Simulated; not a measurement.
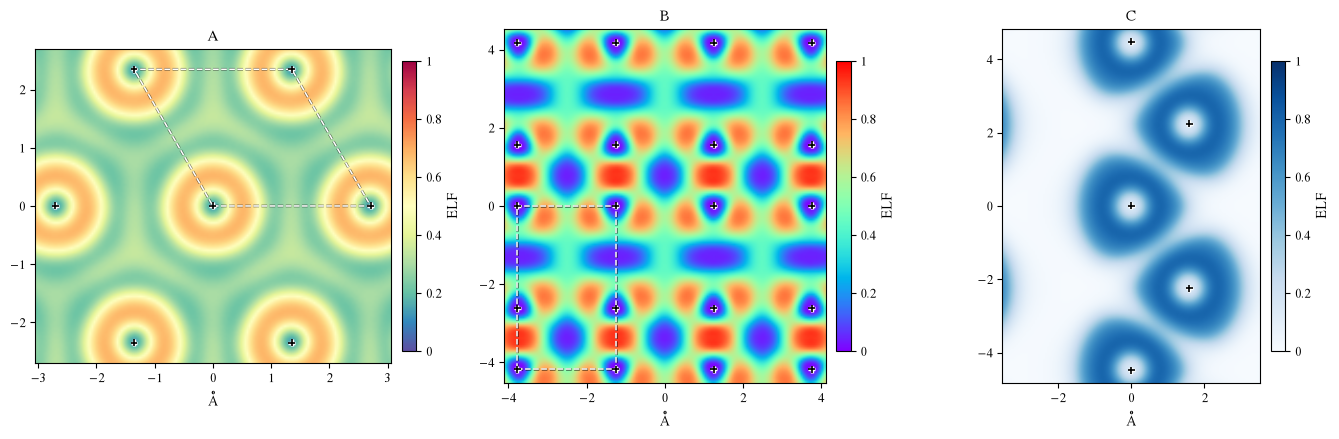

The ELF of 3 systems, each on a plane through atoms (crosses mark nuclei in the plane).

These are results of an electronic-structure code, DFT, PBE, plane waves (420 eV) with PAW, scalar-relativistic, not measurements.

System 1: C, the (100) plane of the conventional cell. Space group P6₃/mmc; set up as C, lonsdaleite; a base cell at its own volume.

```
C
1.0
     2.51166    0.00000    0.00000
    -1.25583    2.17516    0.00000
     0.00000    0.00000    4.18023
C
4
Direct
  0.33333 0.66667 0.06273
  0.66667 0.33333 0.56273
  0.33333 0.66667 0.43727
  0.66667 0.33333 0.93727
```

System 2: Se, the (101) plane of the conventional cell. Space group Fd-3m; set up as Se, diamond; a generated structure, not necessarily the stable one; a base cell at its own volume.

```xyz
8
Lattice="6.3341 0.0000 0.0000 0.0000 6.3341 0.0000 0.0000 0.0000 6.3341" Properties=species:S:1:pos:R:3 pbc="T T T"
Se    4.7506    1.5835    1.5835
Se    1.5835    4.7506    1.5835
Se    1.5835    1.5835    4.7506
Se    4.7506    4.7506    4.7506
Se    3.1670    0.0000    0.0000
Se    0.0000    3.1670    0.0000
Se    0.0000    0.0000    3.1670
Se    3.1670    3.1670    3.1670
```

System 3: Ru, the (001) plane of the conventional cell. Space group P6₃/mmc; set up as Ru, dhcp; a generated structure, not necessarily the stable one; computed without spin polarisation.

```
Ru
1.0
     2.71009    0.00000    0.00000
    -1.35505    2.34701    0.00000
     0.00000    0.00000    8.70073
Ru
4
Direct
  0.00000 0.00000 0.00000
  0.00000 0.00000 0.50000
  0.33333 0.66667 0.25000
  0.66667 0.33333 0.75000
```

> Which map belongs to which system?

Panel A is system 3, Ru: the plane holds Ru. Panel B is system 1, C: the plane holds C. C–C (1.57 Å): the ELF peaks at about 0.95 between the atoms (a covalent bond). Panel C is system 2, Se: the plane holds Se. Se–Se (2.74 Å): the ELF is about 0.40 at the midpoint.

Timing: 3 timed runs behind this (inputs of 2 to 4 atoms) needed 2.4 to 14 s of wall time each, on one thread of Intel Xeon Platinum 8259CL (Skylake/Cascade Lake). Launch command: `dft run input.yaml --threads 1 --pin off --max-ram 3584MiB --backend cpu --events-out ev --progress --plain --runs-dir out`. The hosts were shared with other jobs. The program was a development build.
